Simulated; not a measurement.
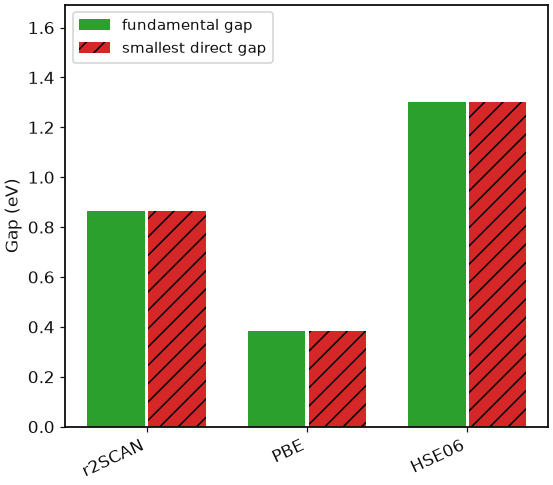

Gaps of CdSe, space group I-4m2 (No. 119), 2 atoms in the cell, zincblende type, epitaxial (xy) strain +3.0%, at several levels of theory on one cell (plane waves and PAW; edges over the mesh and the special points).

How does the gap depend on the level, and does its kind change?

In rising order: PBE 0.38 eV, r2SCAN 0.86 eV and HSE06 1.30 eV. It is direct at every level.

Cost: 3 timed runs behind this (inputs of 2 atoms) needed 2.4 to 30 s of wall time each, on 2 threads of AMD EPYC 7R13 (Zen 3), plus one NVIDIA H100 GPU for one of the runs. The hosts were shared, and the program was a development build.
